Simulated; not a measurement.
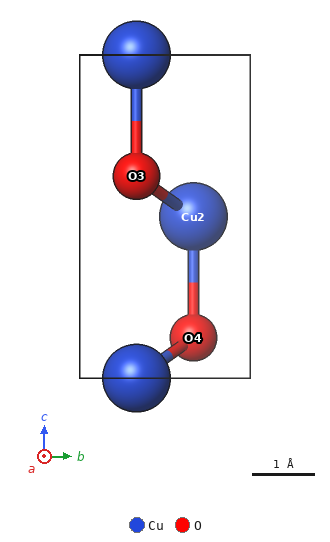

Fig. 1: The input geometry of the first run (ball-and-stick view of the cell of the calculation, along the a axis; atoms are numbered from 1 in the order of the input).

**CuO: a changed input and its effect**

System: CuO (P6₃mc, 4 atoms in the cell).
Method of the first run: Kohn-Sham DFT of a periodic cell, PBEsol, built-in PAW, no spin polarisation.

The structure was built on a prototype by a generator; it need not be a known phase. Text and figures count atoms from 1; the logs count them from 0 in places.

### The input, the first run
```yaml
crystal:
  lattice:
    - [3.2209030567, 0.0, 0.0]
    - [-1.6104515235, 2.7893838657, 0.0]
    - [0.0, 0.0, 5.2750955479]
  atoms:
    - { symbol: Cu, position: [0.6666666667, 0.3333333333, 0.0] }
    - { symbol: Cu, position: [0.3333333333, 0.6666666667, 0.5] }
    - { symbol: O, position: [0.6666666667, 0.3333333333, 0.6252] }
    - { symbol: O, position: [0.3333333333, 0.6666666667, 0.1252] }
hamiltonian:
  xc: pbesol
  pseudopotentials: { kind: paw }
kpoints:
  mp_grid: { grid: [9, 9, 5] }
scf:
  occupations: { method: fermi_dirac, width: 0.05 }
output:
  forces: true
  stress: true
  eigenvalues: true
```

Launched with:
```bash
dft run input.yaml --threads 2 --pin off --max-ram 5632MiB --backend cpu --events-out ev --progress --plain --runs-dir out
```

Hardware: 2 threads of Arm Neoverse V2, 24 GiB of memory available, shared host.

### Output, shortened to warnings, some set-up lines, iterations and results (the first run)
```
Basis set: ecut = 420 eV, 941 PW (Γ), exchange–correlation on 48×48×72 points (8 copies of the dense FFT grid, shifted against one another)
Symmetry: 12 space group operations
k-points: 36 of 405 (time reversal used)
Initial density: superposition of atomic densities (neutral atoms: chi_scale 0, normalization atom), corrected by the library's trained network
[...]
SCF iter   1: F=—  HF=-14295.794967 eV  |F-HF|=—  |Δ(HF+E_count)|=         —  Δρ=1.85e-2  dr2=8.97e-2  ethr=1.77e-3  ⟨swp⟩=5.8  Hψ=3929  notcnv=0
SCF iter   2: F=—  HF=-14295.796282 eV  |F-HF|=—  |Δ(HF+E_count)|=   1.32e-3  Δρ=1.75e-2  dr2=6.85e-2  ethr=1.79e-4  ⟨swp⟩=2.4  Hψ=2452  notcnv=0
SCF iter   3: F=—  HF=-14295.768477 eV  |F-HF|=—  |Δ(HF+E_count)|=   2.78e-2  Δρ=2.66e-3  dr2=2.68e-3  ethr=1.37e-4  ⟨swp⟩=2.9  Hψ=2061  notcnv=0
SCF iter   4: F=—  HF=-14295.768711 eV  |F-HF|=—  |Δ(HF+E_count)|=   2.34e-4  Δρ=2.61e-3  dr2=2.43e-3  ethr=5.36e-6  ⟨swp⟩=1.0  Hψ=1096  notcnv=0
SCF iter   5: F=—  HF=-14295.768365 eV  |F-HF|=—  |Δ(HF+E_count)|=   3.45e-4  Δρ=1.20e-3  dr2=5.06e-4  ethr=4.86e-6  ⟨swp⟩=1.0  Hψ=1080  notcnv=0
SCF iter   6: F=—  HF=-14295.768305 eV  |F-HF|=—  |Δ(HF+E_count)|=   6.07e-5  Δρ=4.71e-4  dr2=7.32e-5  ethr=1.01e-6  ⟨swp⟩=1.0  Hψ=1080  notcnv=0
SCF iter   7: F=—  HF=-14295.768390 eV  |F-HF|=—  |Δ(HF+E_count)|=   8.54e-5  Δρ=4.36e-5  dr2=3.48e-7  ethr=1.46e-7  ⟨swp⟩=2.6  Hψ=1629  notcnv=0
SCF iter   8: F=-14295.768390 eV  HF=-14295.768390 eV  |F-HF|=6.89e-9  |Δ(HF+E_count)|=   2.19e-7  Δρ=7.19e-6  dr2=1.22e-8  ethr=2.00e-10  ⟨swp⟩=5.0  Hψ=4343  notcnv=0
SCF 1 converged in 8 iterations: F = -14295.768390 eV  dr2 = 1.22e-8
SCF converged after 8 iterations
Free energy (F): -14295.768390 eV
Harris-Foulkes:  -14295.768390 eV  (|F-HF|=6.89e-9)
Internal energy: -14295.720995 eV  (E = F + TS)
E sigma→0 (E₀):  -14295.744693 eV
Entropy (-TS):   -0.047395 eV (-11.849 meV/atom)
Fermi energy:    9.171557 eV
--- Per-component energies (eV) ---
  E_band       = -974.394125
  E_kinetic    = 936.081144
  E_local      = -10427.191604  (includes V_loc(G=0)·N_el)
  E_nonlocal   = 884.020001
  E_hartree    = 4504.508891
  E_xc         = -318.127977
  E_vxc        = -410.342023  (∫ρ·V_xc dr)
  E_paw        = -3555.235165  (= ΣΔE_a)
  E_vpaw       = -965.994731  (= ΣTr[D̂ρ^β])
  E_aug_tail   = 0.005637  (compensation charges beyond the density's cutoff)
  E_ewald      = -6320.264902
  E_core_change = 0.482980  (= ΣΔE_core)
  E_smearing   = -0.047395  (= −TS)
  E_closure    = -0.000000  (closes the sum)
  Σ components = -14295.768390   (vs F -14295.768390, Δ=0.00e0)
--- Forces (eV/Å), atoms counted from 1 ---
  atom   1  Cu    -0.00000000     0.00000000    -0.09844179
  atom   2  Cu     0.00000000    -0.00000000    -0.09844179
  atom   3  O      0.00000000    -0.00000000     0.09842072
  atom   4  O     -0.00000000     0.00000000     0.09842072
  max |Σ_I F_I| component: 4.21e-5 eV/Å
--- Stress (GPa, compression-positive) ---
       -9.867766      -0.000000       0.000000
       -0.000000      -9.867766      -0.000000
        0.000000      -0.000000      -7.938695
  P = ⅓ Tr σ = -9.2247 GPa (-92.247 kbar)
```

For the second run the input was changed thus:
```diff
-  xc: pbesol
-  pseudopotentials: { kind: paw }
+  xc: pbe
+  pseudopotentials: { kind: nc }
```

Predict how the results change.

The total energies belong to different models, so their difference says nothing on which is more stable or more accurate. The pressure goes from −9.22 to −2.51 GPa. The functional changes from PBEsol to PBE. The number of SCF iterations is the same. The default cutoff goes from 420 to 1251.7 eV with the change. The plane waves at Γ go from 941 to 4735.

### Output, shortened to warnings, some set-up lines, iterations and results (the second run)
```
Basis set: ecut = 1251.723767 eV, 4735 PW (Γ), exchange–correlation on 80×80×128 points (8 copies of the dense FFT grid, shifted against one another)
Symmetry: 12 space group operations
k-points: 36 of 405 (time reversal used)
Initial density: superposition of atomic densities (chi_scale 0.1, normalization cell, long waves kept (reshape's long-wave potential 0.00 eV rms))
[...]
SCF iter   1: F=—  HF=-11252.612195 eV  |F-HF|=—  |Δ(HF+E_count)|=         —  Δρ=7.25e-2  dr2=7.66e-1  ethr=3.10e-3  ⟨swp⟩=5.9  Hψ=4247  notcnv=0
SCF iter   2: F=—  HF=-11252.487515 eV  |F-HF|=—  |Δ(HF+E_count)|=   1.25e-1  Δρ=2.11e-2  dr2=1.37e-1  ethr=1.53e-3  ⟨swp⟩=3.0  Hψ=2424  notcnv=0
SCF iter   3: F=—  HF=-11252.476336 eV  |F-HF|=—  |Δ(HF+E_count)|=   1.12e-2  Δρ=1.20e-2  dr2=5.88e-2  ethr=2.75e-4  ⟨swp⟩=2.0  Hψ=1239  notcnv=0
SCF iter   4: F=—  HF=-11252.468123 eV  |F-HF|=—  |Δ(HF+E_count)|=   8.21e-3  Δρ=5.29e-3  dr2=1.20e-2  ethr=1.18e-4  ⟨swp⟩=2.0  Hψ=1219  notcnv=0
SCF iter   5: F=—  HF=-11252.466275 eV  |F-HF|=—  |Δ(HF+E_count)|=   1.85e-3  Δρ=1.06e-3  dr2=9.95e-5  ethr=2.40e-5  ⟨swp⟩=2.2  Hψ=1479  notcnv=0
SCF iter   6: F=—  HF=-11252.466620 eV  |F-HF|=—  |Δ(HF+E_count)|=   3.44e-4  Δρ=1.25e-4  dr2=2.52e-6  ethr=1.99e-7  ⟨swp⟩=2.4  Hψ=1910  notcnv=0
SCF iter   7: F=—  HF=-11252.466620 eV  |F-HF|=—  |Δ(HF+E_count)|=   2.22e-7  Δρ=2.55e-5  dr2=1.44e-7  ethr=5.05e-9  ⟨swp⟩=2.1  Hψ=1734  notcnv=0
SCF iter   8: F=-11252.466620 eV  HF=-11252.466620 eV  |F-HF|=7.48e-10  |Δ(HF+E_count)|=   2.19e-8  Δρ=2.08e-6  dr2=1.27e-9  ethr=2.00e-10  ⟨swp⟩=5.2  Hψ=4259  notcnv=0
SCF 1 converged in 8 iterations: F = -11252.466620 eV  dr2 = 1.27e-9
SCF converged after 8 iterations
Free energy (F): -11252.466620 eV
Harris-Foulkes:  -11252.466620 eV  (|F-HF|=7.48e-10)
Internal energy: -11252.418932 eV  (E = F + TS)
E sigma→0 (E₀):  -11252.442776 eV
Entropy (-TS):   -0.047687 eV (-11.922 meV/atom)
Fermi energy:    9.604969 eV
--- Per-component energies (eV) ---
  E_band       = -955.216808
  E_kinetic    = 5380.195852
  E_local      = -10819.908482  (includes V_loc(G=0)·N_el)
  E_nonlocal   = -1993.856891
  E_hartree    = 4023.299285
  E_xc         = -1521.883794
  E_vxc        = -1568.243179  (∫ρ·V_xc dr)
  E_ewald      = -6320.264902
  E_smearing   = -0.047687  (= −TS)
  E_closure    = 0.000000  (closes the sum)
  Σ components = -11252.466620   (vs F -11252.466620, Δ=0.00e0)
--- Forces (eV/Å), atoms counted from 1 ---
  atom   1  Cu    -0.00000000     0.00000000    -0.10225176
  atom   2  Cu     0.00000000    -0.00000000    -0.10225176
  atom   3  O      0.00000000    -0.00000000     0.10225091
  atom   4  O      0.00000000     0.00000000     0.10225091
  max |Σ_I F_I| component: 1.70e-6 eV/Å
--- Stress (GPa, compression-positive) ---
       -3.129482      -0.000000       0.000000
       -0.000000      -3.129482      -0.000000
        0.000000      -0.000000      -1.264667
  P = ⅓ Tr σ = -2.5079 GPa (-25.079 kbar)
```

### The two runs side by side

| quantity | the first run | the second run |
| --- | --- | --- |
| outcome | converged | converged |
| free energy per atom (eV) | −3573.9421 | −2813.1167 |
| energy per atom, smearing taken to zero (eV) | −3573.9362 | −2813.1107 |
| gap on the mesh (eV) | 0.00 | 0.00 |
| pressure (GPa) | −9.22 | −2.51 |
| largest force (eV/Å) | 0.098 | 0.102 |
| SCF iterations | 8 | 8 |
| irreducible k-points | 36 | 36 |
| plane waves at Γ | 941 | 4735 |
| wall time (shared host) | 1.9 s | 6.7 s |

For both runs: The run has no spin polarisation, so a magnetic state may lie lower. For the first run: The cell is under a tension of 9.2 GPa at this level, so it is not at its volume of zero pressure.
